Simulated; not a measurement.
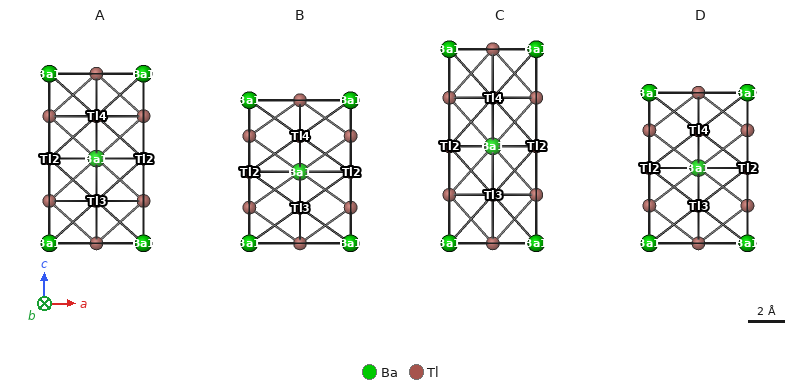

4 geometries from one relaxation of crystalline BaTl3 (built on the TiAl3 (D0_22)_139 type), in shuffled order. A ball-and-stick model of the conventional cell (2 times the calculation's cell), seen along the b axis. Lengths and directions refer to the drawn axes.

Case: TiAl3 (D0_22) type (I4/mmm, No. 139).

Computed with DFT PBE, scalar-relativistic, plane waves, PAW. Set-up: plane-wave cutoff 420 eV; k-point mesh 14 × 14 × 14; occupations gaussian; smearing width 0.1 eV; no spin polarisation; cell and atoms relaxed; force threshold 0.01 eV/Å; at most 80 steps.

### Put them in the order of the run, from the start to the converged end.

C, A, D, B. They are steps 0, 3, 5, 13, at +70.2 meV per atom, +22.7 meV per atom, +6.9 meV per atom relative to the last. The atoms keep their places relative to the cell (all moves are under 0.005 Å). The drawn cell changes at constant volume: a = b 4.946 → 5.760 Å (+16.5 %), c 11.048 → 8.144 Å (−26.3 %). Near-neighbour distances that change, for instance: Tl3–Tl4 3.497 → 4.073 Å, Ba1–Tl2 3.497 → 4.073 Å, Tl2–Tl3 3.707 → 3.527 Å, Ba1–Tl3 3.707 → 3.527 Å. Among the angles between lasting bonds that change: Ba1–Tl4–Ba1 83.7° → 109.5°, Ba1–Tl4–Ba1 123.7° → 109.5°. The space group (tolerance 0.01 Å) goes from I4/mmm (No. 139) to Fm-3m (No. 225). After 11 accepted moves (13 points after the start) the energy has fallen by 70.2 meV per atom. All forces vanish by symmetry, so only the cell relaxes. The pressure goes from 0.82 to 0.01 GPa. At 2 points the geometry stayed and the basis and grid were re-selected for the new cell (energy shift of 3.3 meV per atom at most each time).

Cost: the PBE cell relaxation behind this (4 atoms in its input) took 6 min of wall time on one thread of Intel Xeon 6975P-C (Granite Rapids), with a peak memory of 1.1 GiB. Launch command: `dft run input.yaml --threads 1 --pin off --max-ram 2560MiB --backend cpu --events-out ev --progress --plain --runs-dir out`. The host was shared, so the time is rough. The program was a development build.
